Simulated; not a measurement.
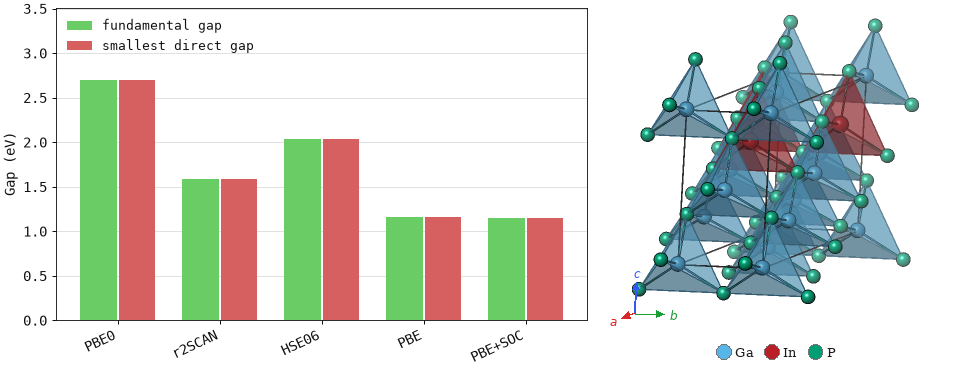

Gaps of InGa3P4, space group Cm (No. 8), 8 atoms in the cell, at several levels of theory on one cell (plane waves and PAW; edges over the mesh and the special points).

> How does the gap depend on the level, and does its kind change?

In rising order: PBE+SOC 1.15 eV, PBE 1.16 eV, r2SCAN 1.58 eV, HSE06 2.04 eV and PBE0 2.70 eV. It is direct at every level.

Run times: 5 timed runs behind this took 35 to 56 s of wall time each (median 50 s), on 2 threads of AMD EPYC 7R13 (Zen 3), plus one NVIDIA H100 GPU for 3 of the runs. Shared hosts; development build.
